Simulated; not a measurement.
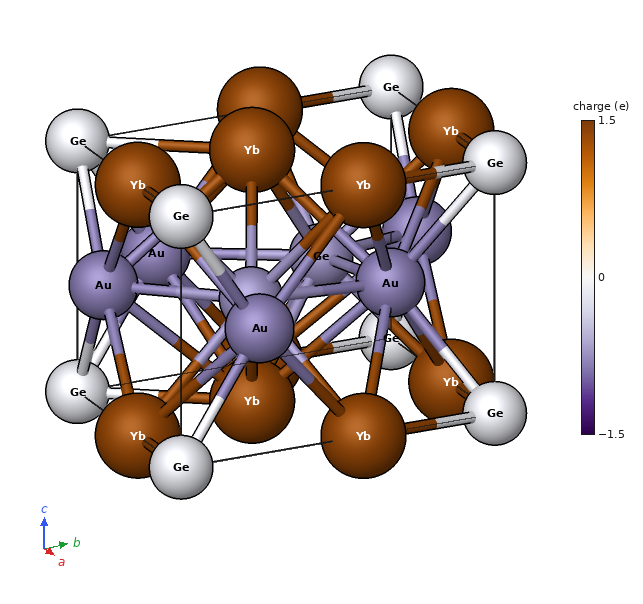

The figure gives a ball-and-stick picture of the atoms, viewed slightly off an axis. Thin lines show the simulation cell, with boundary atoms drawn in all their periodic places. The atoms of this YbGeAu cell are coloured by their Bader charge.

All computed values are from the program, DFT, PAW plane waves, PBE. Settings: an energy cutoff of 420 eV, a 3×3×4 grid in reciprocal space, Fermi-Dirac smearing of 0.1 eV, collinear spins.

Summarise the charge transfer.

Most positive: Yb; most negative: Au. Charges: about Yb +1.4 e; Ge -0.7 to -0.1 e; Au -0.8 e.

The picture shows a generated cell, made by putting these elements into a known structure type (the compound may or may not exist in this form); the geometry isn't optimised. The program was used for an electronic-structure calculation on it.

The run behind this (9 atoms in its input) took 54 s of wall time on 2 threads (processor not recorded). The program was a development build.
